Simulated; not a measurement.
# Geometry relaxation of TaN

The run: geometry relaxation of TaN (P6₃mc, 4 atoms in the cell). Method and program: DFT PBE, scalar-relativistic, plane waves, PAW, no spin polarisation.

The structure was built on a prototype by a generator; it need not be a known phase. Figures and captions count atoms from 1; the log counts them from 0 in places.

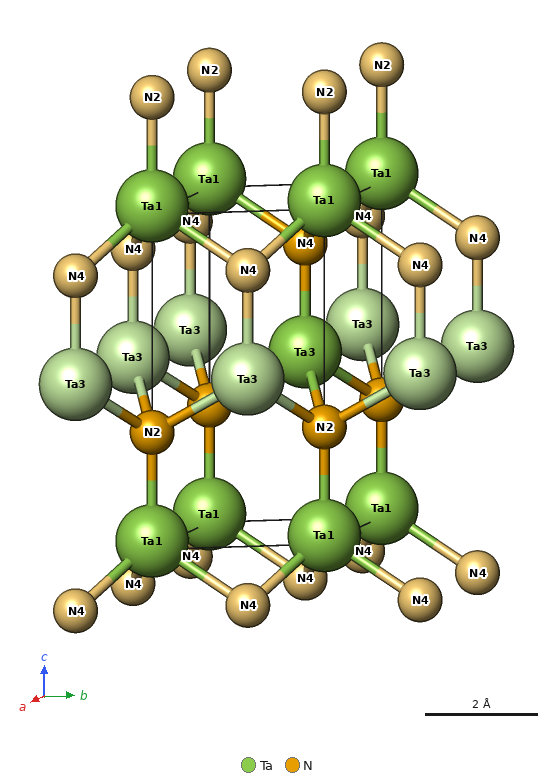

*The structure as given in the input (ball-and-stick view of the cell of the calculation, seen slightly off an axis; neighbours outside the cell are drawn fainter; atoms are numbered from 1 in the order of the input).*

Near neighbours in the crystal (not all of them lie inside the picture): Ta has 4 N at 1.98 to 2.11 Å; N has 4 Ta at 1.98 to 2.11 Å.

**Input**
```yaml
crystal:
  lattice:
    - [3.1519696668, 0.0, 0.0]
    - [-1.5759848334, 2.7296858034, 0.0]
    - [0.0, 0.0, 6.1018863467]
  atoms:
    - { symbol: Ta, position: [0.0, 0.0, 0.025535787] }
    - { symbol: "N", position: [0.0, 0.0, 0.349464213] }
    - { symbol: Ta, position: [0.3333333333, 0.6666666667, 0.525535787] }
    - { symbol: "N", position: [0.3333333333, 0.6666666667, 0.849464213] }
basis:
  ecutwfc: 420
kpoints:
  mp_grid: { grid: [18, 18, 8] }
hamiltonian:
  xc: pbe
scf:
  occupations: { method: gaussian, width: 0.1 }
output:
  forces: true
  stress: true
  eigenvalues: true
  write_density: true
  write_potential: true
  elf: true
  volumetric_format: npy
relax:
  adjacent_minimum: "off"
  f_tol: 0.005
  max_steps: 80
  cell: { stress_tol: 0.05 }
```

Machine: 1 thread of Intel Xeon @ 2.50GHz (Skylake/Cascade Lake), 189 GiB of memory available, shared host.

Command:
```bash
dft run input.yaml --threads 1 --pin off --max-ram 2560MiB --backend cpu --events-out ev --progress --plain --runs-dir out
```

**Log**
```
Engine: dft, x86_64-unknown-linux-gnu
Pseudopotentials: kind: paw
Pseudopotential: Ta, paw, valence charge 13, recommended cutoff 420 eV (normal), Ta.paw
Pseudopotential: N, paw, valence charge 5, recommended cutoff 420 eV (normal), N.paw
Functional definition: PBE
  parameter kappa = 0.804
  parameter beta = 0.06672455060314922
  exchange = pbe_x(kappa = kappa, mu = beta*pi^2/3)
  correlation = pbe_c(beta = beta)
Crystal: 4 atoms, lattice volume = 52.500 Å³
Basis set: ecut = 420 eV, 1029 PW (Γ), exchange–correlation on 48×48×90 points (8 copies of the dense FFT grid, shifted against one another)
Bands: 22, of which v1, the nominal top of the filled ones, is band 18 counted from 1 (17 counted from 0)
Symmetry: 12 space group operations
Space group: P63mc (ITA 186), of the structure as read, at distance tolerance 3.7e-5 Å
k-points: 185 of 2592 (time reversal used)
Non-local potential: Ta, projectors of the file, l = 0: 3, l = 1: 2, l = 2: 2, l = 3: 1
Non-local potential: N, projectors of the file, l = 0: 2, l = 1: 2, l = 2: 1
PAW form: soft (Blöchl's): semilocal exchange-correlation on the pseudo side does not see the compensation charge
PAW one-centre angular grid: Ta, 590 points (default); XC on 64 Gauss nodes
PAW one-centre angular grid: N, 110 points (default); XC on 64 Gauss nodes
Initial density: superposition of atomic densities (neutral atoms: chi_scale 0, normalization atom), corrected by the library's trained network
Initial wavefunctions: pseudopotential atomic-orbital guess
Functional: x = pbe(κ = 0.804, μ = 0.2195149727645171), c = pbe(β = 0.06672455060314922)
SCF iter   1: F=—  HF=-20635.551025 eV  |F-HF|=—  |Δ(HF+E_count)|=         —  Δρ=8.53e-3  dr2=2.55e-2  ethr=1.77e-3  ⟨swp⟩=5.1  Hψ=18196  notcnv=0
preconditioner: auto → Kerker (q_TF=auto, 2.562 Å⁻¹)  [metal: Δε(μ)=0.048 eV  Ē_g=8.449 eV  σ=0.100 eV  W_gap=0.26  n_scr=22 (ndim 8)  ℏωp=22.9 eV  f_vac=0.000  D(μ)=0.76/eV (n_scr^D=2)]
SCF iter   2: F=—  HF=-20635.549287 eV  |F-HF|=—  |Δ(HF+E_count)|=   1.74e-3  Δρ=4.51e-3  dr2=5.75e-3  ethr=7.09e-5  ⟨swp⟩=1.0  Hψ=5550  notcnv=0
SCF iter   3: F=—  HF=-20635.549484 eV  |F-HF|=—  |Δ(HF+E_count)|=   1.97e-4  Δρ=1.68e-3  dr2=1.34e-3  ethr=1.60e-5  ⟨swp⟩=2.7  Hψ=5949  notcnv=0
SCF iter   4: F=—  HF=-20635.549390 eV  |F-HF|=—  |Δ(HF+E_count)|=   9.45e-5  Δρ=3.64e-4  dr2=3.65e-5  ethr=3.72e-6  ⟨swp⟩=2.0  Hψ=5433  notcnv=0
SCF iter   5: F=—  HF=-20635.549399 eV  |F-HF|=—  |Δ(HF+E_count)|=   9.66e-6  Δρ=4.57e-5  dr2=9.85e-7  ethr=1.01e-7  ⟨swp⟩=2.5  Hψ=6448  notcnv=0
SCF iter   6: F=-20635.549400 eV  HF=-20635.549400 eV  |F-HF|=1.25e-8  |Δ(HF+E_count)|=   5.76e-7  Δρ=1.11e-5  dr2=8.12e-8  ethr=2.78e-10  ⟨swp⟩=10.0  Hψ=29267  notcnv=0
SCF 1 converged in 6 iterations: F = -20635.549400 eV  dr2 = 8.12e-8
  greatest PAW one-centre occupation: 0.999 electrons in one spin orbital (limit 2), on the Ta atom at site 2 (counted from 0), in its partial waves of l = 0
relax step   1: F+E_penalty+E_count = -20635.54939985 eV  Δ(F+E_penalty+E_count) = +0.000e0 eV  max|allowed force component| = 1.166e-2 eV/Å  Δτ_max = 0.0000 Å  P = +0.134 GPa  Ω = 52.500 Å³  (6 SCF iters, dr2 threshold 1.00e-7 eV, accepted)
Crystal: 4 atoms, lattice volume = 52.529 Å³
Initial density: handed on by an earlier stage of this run
Initial wavefunctions: those handed on with the density
iter 1 solved again at ethr=2.24e-8 eV; its pass at ethr=3.10e-3 eV (dr2=8.07e-6 eV) is discarded
SCF iter   1: F=—  HF=-20635.549351 eV  |F-HF|=—  |Δ(HF+E_count)|=         —  Δρ=1.26e-4  dr2=8.10e-6  ethr=2.24e-8  ⟨swp⟩=2.0  Hψ=23749  notcnv=0
preconditioner: auto → Kerker (q_TF=auto, 2.562 Å⁻¹)  [metal: Δε(μ)=0.053 eV  Ē_g=8.476 eV  σ=0.100 eV  W_gap=0.28  n_scr=22 (ndim 8)  ℏωp=22.9 eV  f_vac=0.000  D(μ)=0.76/eV (n_scr^D=2)]
SCF iter   2: F=—  HF=-20635.549351 eV  |F-HF|=—  |Δ(HF+E_count)|=   3.71e-8  Δρ=4.09e-5  dr2=7.25e-7  ethr=2.24e-8  ⟨swp⟩=2.0  Hψ=5600  notcnv=0
SCF iter   3: F=-20635.549350 eV  HF=-20635.549351 eV  |F-HF|=1.09e-7  |Δ(HF+E_count)|=   1.84e-7  Δρ=2.02e-5  dr2=2.00e-7  ethr=5.72e-10  ⟨swp⟩=9.0  Hψ=25423  notcnv=0
SCF 2 converged in 3 iterations: F = -20635.549350 eV  dr2 = 2.00e-7
  greatest PAW one-centre occupation: 0.999 electrons in one spin orbital (limit 2), on the Ta atom at site 0 (counted from 0), in its partial waves of l = 0
relax step   2: F+E_penalty+E_count = -20635.54935041 eV  Δ(F+E_penalty+E_count) = +4.944e-5 eV  max|allowed force component| = 3.816e-3 eV/Å  Δτ_max = 0.0000 Å  P = -0.026 GPa  Ω = 52.529 Å³  energy of the carried Pulay correction = -6.902e-5 eV  (3 SCF iters, dr2 threshold 2.06e-7 eV, accepted)
Initial wavefunctions: pseudopotential atomic-orbital guess (no wavefunctions were taken with the density)
iter 1 solved again at ethr=1.55e-8 eV; its pass at ethr=3.10e-3 eV (dr2=5.57e-6 eV) is discarded
SCF iter   1: F=—  HF=-20635.549415 eV  |F-HF|=—  |Δ(HF+E_count)|=         —  Δρ=2.04e-5  dr2=1.99e-7  ethr=1.55e-8  ⟨swp⟩=3.4  Hψ=30699  notcnv=0
SCF iter   2: F=—  HF=-20635.549417 eV  |F-HF|=—  |Δ(HF+E_count)|=   1.50e-6  Δρ=1.21e-5  dr2=7.18e-8  ethr=5.54e-10  ⟨swp⟩=2.1  Hψ=4950  notcnv=0
SCF iter   3: F=—  HF=-20635.549417 eV  |F-HF|=—  |Δ(HF+E_count)|=   2.04e-8  Δρ=2.77e-6  dr2=4.66e-9  ethr=1.99e-10  ⟨swp⟩=3.0  Hψ=7253  notcnv=0
SCF iter   4: F=—  HF=-20635.549417 eV  |F-HF|=—  |Δ(HF+E_count)|=  6.69e-10  Δρ=1.08e-6  dr2=4.87e-10  ethr=1.29e-11  ⟨swp⟩=2.0  Hψ=5565  notcnv=0
SCF iter   5: F=-20635.549417 eV  HF=-20635.549417 eV  |F-HF|=2.55e-11  |Δ(HF+E_count)|=  9.09e-11  Δρ=2.61e-7  dr2=3.89e-11  ethr=1.00e-12  ⟨swp⟩=4.1  Hψ=20608  notcnv=0
SCF 3 converged in 5 iterations: F = -20635.549417 eV  dr2 = 3.89e-11
relax step   3: F+E_penalty+E_count = -20635.54941688 eV  Δ(F+E_penalty+E_count) = -6.647e-5 eV  max|allowed force component| = 3.676e-3 eV/Å  Δτ_max = 0.0000 Å  P = -0.025 GPa  Ω = 52.529 Å³  stress off target by 3.84e-2 GPa  SCF on the basis re-selected at this cell (its energy is not comparable with the rows above)  (5 SCF iters)
```

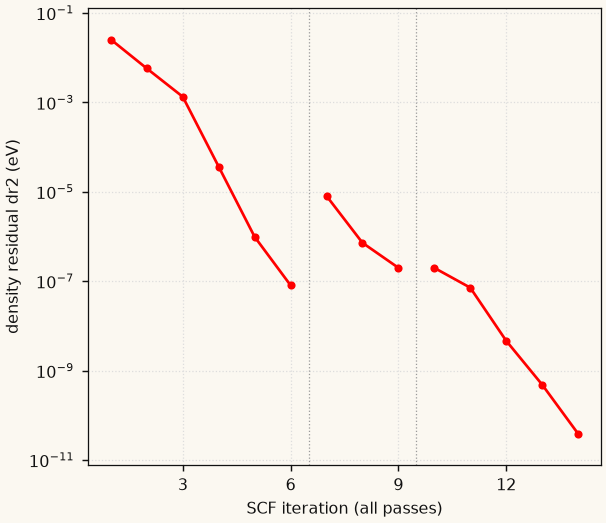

*Convergence of the self-consistent field: density residual dr2 against the SCF iteration. The dotted lines part the SCF passes of the relaxation: geometry steps, rejected trials and re-solves on a re-selected basis.*

The passes take 6, 3 and 5 iterations.

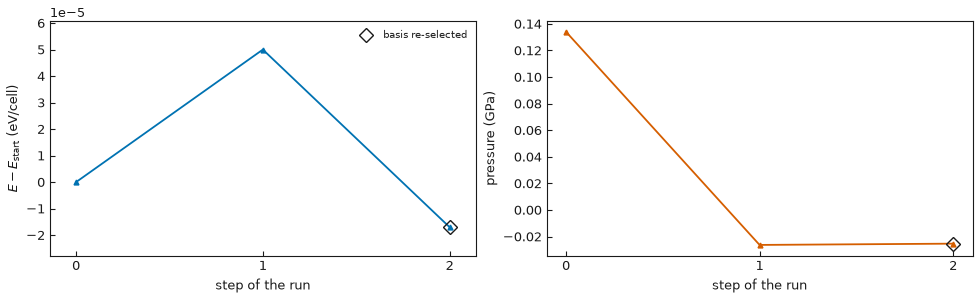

*Progress of the relaxation, step by step (the first geometry is step 0 here and step 1 in the log).*

After 1 geometry step the energy has risen by next to nothing (0.0 meV per cell of the calculation). Largest force component: 0.012 eV/Å at the start, 0.0037 eV/Å at the end. Pressure: 0.13 GPa at the start and −0.03 GPa at the end. The atoms keep their places relative to the cell (all moves are under 0.005 Å). A last SCF at the same geometry on a re-selected plane-wave basis shifts the energy by −0.1 meV per cell of the calculation.

```
basis re-selected at this cell: Δ(F+E_penalty+E_count) = -6.647e-5 eV, ΔP = +0.001 GPa vs the last step (what re-selecting the basis moved, of the pressure what is left beyond the Pulay correction that the steps carried, after the strain that the cell walked since its last selection, with what the two solves' SCF thresholds leave and, on support functions, any second-order correction that the steps lacked; it is no measure of the basis error at this ecutwfc). This SCF's stress stands 3.84e-2 GPa from its target on what of the cell is left free (relax.cell.stress_tol is 5.00e-2 GPa) and its largest allowed force component is 3.68e-3 eV/Å (relax.f_tol is 5.00e-3 eV/Å): within both
SCF converged after 5 iterations
Free energy (F): -20635.549417 eV
Harris-Foulkes:  -20635.549417 eV  (|F-HF|=2.55e-11)
Internal energy: -20635.545607 eV  (E = F + TS)
E sigma→0 (E₀):  -20635.547512 eV
Entropy (-TS):   -0.003810 eV (-0.952 meV/atom)
Fermi energy:    16.283879 eV
--- Per-component energies (eV) ---
  E_band       = -247.444172
  E_kinetic    = 992.428935
  E_local      = -1656.267731  (includes V_loc(G=0)·N_el)
  E_nonlocal   = 120.507197
  E_hartree    = 560.321965
  E_xc         = -556.425356
  E_vxc        = -559.974381  (∫ρ·V_xc dr)
  E_paw        = -17048.133643  (= ΣΔE_a)
  E_vpaw       = -264.782621  (= ΣTr[D̂ρ^β])
  E_aug_tail   = 0.000467  (compensation charges beyond the density's cutoff)
  E_ewald      = -3047.977441
  E_smearing   = -0.003810  (= −TS)
  E_closure    = -0.000000  (closes the sum)
  Σ components = -20635.549417   (vs F -20635.549417, Δ=0.00e0)
--- Forces (eV/Å), atoms counted from 1 ---
  atom   1  Ta    -0.00000000     0.00000000    -0.00367691
  atom   2  N      0.00000000    -0.00000000     0.00367464
  atom   3  Ta     0.00000000    -0.00000000    -0.00367691
  atom   4  N      0.00000000     0.00000000     0.00367464
  max |Σ_I F_I| component: 4.55e-6 eV/Å
--- Stress (GPa, compression-positive) ---
       -0.038414       0.000000       0.000000
       -0.000000      -0.038414      -0.000000
        0.000000       0.000000       0.000824
  P = ⅓ Tr σ = -0.0253 GPa (-0.253 kbar)
--- Band table (eV; the first three rows and the last of 185) ---
  k-point 0: bands = ["-52.4045", "-52.3947", "-19.2936", "-18.9638", "-18.7156", "-18.7156", "-18.6878", "-18.6878", "-0.6476", "0.8682", "9.0118", "9.3587", "10.9556", "10.9556", "11.8119", "11.8119", "15.4257", "15.5844", "16.4335", "16.4335", "18.4596", "18.4596"]
  k-point 1: bands = ["-52.4041", "-52.3951", "-19.2815", "-18.9768", "-18.7145", "-18.7145", "-18.6888", "-18.6888", "-0.5919", "0.8092", "8.9841", "9.3112", "10.9820", "10.9820", "11.7708", "11.7708", "15.5366", "15.7356", "16.4908", "16.4908", "18.2965", "18.2965"]
  k-point 2: bands = ["-52.4031", "-52.3961", "-19.2468", "-19.0136", "-18.7115", "-18.7115", "-18.6918", "-18.6918", "-0.4321", "0.6414", "8.9303", "9.1921", "11.0589", "11.0589", "11.6586", "11.6586", "15.8307", "16.0995", "16.6576", "16.6576", "17.9820", "17.9820"]
  k-point 184: bands = ["-52.3656", "-52.3656", "-19.1544", "-19.1544", "-19.0372", "-19.0372", "-18.9783", "-18.9783", "0.9330", "0.9330", "9.9024", "9.9024", "9.9057", "9.9057", "11.8963", "11.8963", "15.3314", "15.3314", "16.7919", "16.7919", "19.4260", "19.4260"]
--- Relaxed structure (2 steps of the walk, 2 accepted, 1 SCFs on fresh bases) ---
  F+E_penalty+E_count = -20635.54941688 eV   max|allowed force component| = 3.676e-3 eV/Å   (the final SCF, on the basis selected at the relaxed cell)
  cell:  # Å, volume = 52.5285 Å³
    - [3.15220493969446, 0.0, -3.377497291350296e-36]
    - [-1.57610246984723, 2.7298895557101965, 1.688748645675148e-36]
    - [-6.538484435687897e-36, 0.0, 6.104299809264703]
  atoms:
    - { symbol: Ta, position: [9.251858539620032e-18, -5.0885221963063393e-17, 0.025531686887161176] }
    - { symbol: N, position: [9.251858539620032e-18, -5.0885221963063393e-17, 0.3494683131128388] }
    - { symbol: Ta, position: [0.33333333333333326, 0.6666666666666665, 0.5255316868871612] }
    - { symbol: N, position: [0.33333333333333326, 0.6666666666666665, 0.8494683131128389] }
```

**Trajectory as extended XYZ (Å, eV, eV/Å), 3 frames, from step=1 to step=3**
```
4
Lattice="3.1520 0.0000 0.0000 -1.5760 2.7297 0.0000 0.0000 0.0000 6.1019" Properties=species:S:1:pos:R:3:forces:R:3 step=1 energy=-20635.54940 pressure_GPa=0.13
Ta    0.0000    0.0000    0.1558    0.0000   0.0000  -0.0116
N     0.0000    0.0000    2.1324    0.0000   0.0000   0.0117
Ta    0.0000    1.8198    3.2068    0.0000   0.0000  -0.0116
N     0.0000    1.8198    5.1833    0.0000   0.0000   0.0117
4
Lattice="3.1522 0.0000 0.0000 -1.5761 2.7299 0.0000 0.0000 0.0000 6.1043" Properties=species:S:1:pos:R:3:forces:R:3 step=2 energy=-20635.54935 pressure_GPa=-0.03
Ta    0.0000    0.0000    0.1559    0.0000   0.0000  -0.0038
N     0.0000    0.0000    2.1333    0.0000   0.0000   0.0038
Ta    0.0000    1.8199    3.2080    0.0000   0.0000  -0.0038
N     0.0000    1.8199    5.1854    0.0000   0.0000   0.0038
4
Lattice="3.1522 0.0000 0.0000 -1.5761 2.7299 0.0000 0.0000 0.0000 6.1043" Properties=species:S:1:pos:R:3:forces:R:3 step=3 energy=-20635.54942 pressure_GPa=-0.03
Ta    0.0000    0.0000    0.1559    0.0000   0.0000  -0.0037
N     0.0000    0.0000    2.1333    0.0000   0.0000   0.0037
Ta    0.0000    1.8199    3.2080    0.0000   0.0000  -0.0037
N     0.0000    1.8199    5.1854    0.0000   0.0000   0.0037
```

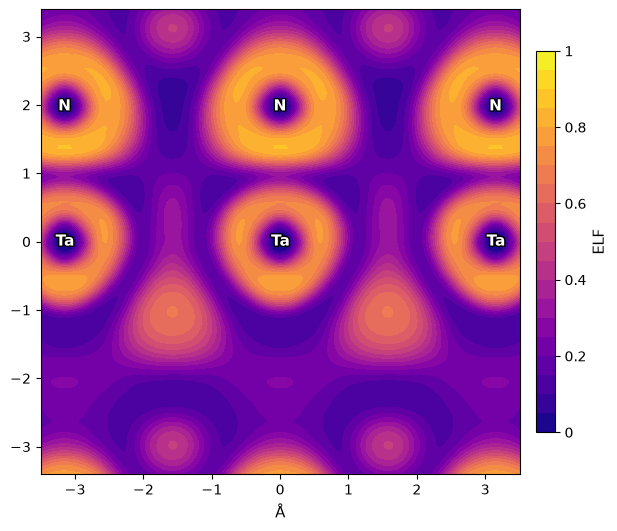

*ELF on the (100) plane of the conventional cell.*

Ta–N (1.98 Å): the ELF is about 0.30 at the midpoint. The strong features right at Ta lie inside the PAW spheres (semicore, d or f shells) and say nothing about bonding. In a PAW calculation such maps are meaningful between the atoms, not at the nuclei.

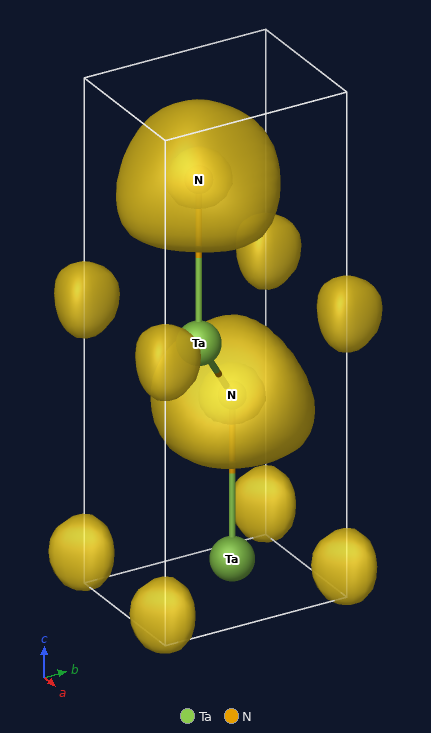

*Isosurface of the ELF at 0.6 (yellow), seen slightly off an axis. Only the valence region is drawn (cores and ρ < 0.01 e/Å³ removed). Sticks mark near contacts. The outline is the cell set on symmetry axes.*

Values along some short contacts: Ta–N (1.98 Å): the ELF is about 0.30 at the midpoint. Ta–N (2.11 Å): the ELF peaks at about 0.80 in the valence shell of N, 0.6 Å from its nucleus, and drops to about 0.25 between the two atoms (no shared pair; the contact is polar).

**Summary**

```json
{"quantity": "outcome", "value": "converged"}
{"quantity": "space group (tolerance 0.01 Å)", "value": "P6₃mc (186)"}
{"quantity": "electrons treated", "value": "36"}
{"quantity": "free energy", "value": "−20635.5494 eV"}
{"quantity": "Fermi energy", "value": "16.284 eV"}
{"quantity": "gap on the k-point mesh", "value": "none (metallic)"}
{"quantity": "pressure", "value": "−0.03 GPa"}
{"quantity": "final volume", "value": "52.53 Å³"}
{"quantity": "largest force (length of the vector) at the end", "value": "0.004 eV/Å"}
{"quantity": "final cell", "value": "a = 3.152 Å, b = 3.152 Å, c = 6.104 Å, α = 90.00°, β = 90.00°, γ = 120.00°"}
{"quantity": "wall time", "value": "3 min"}
{"quantity": "peak memory", "value": "0.53 GiB"}
```

Spin–orbit coupling is left out, which matters for Ta.
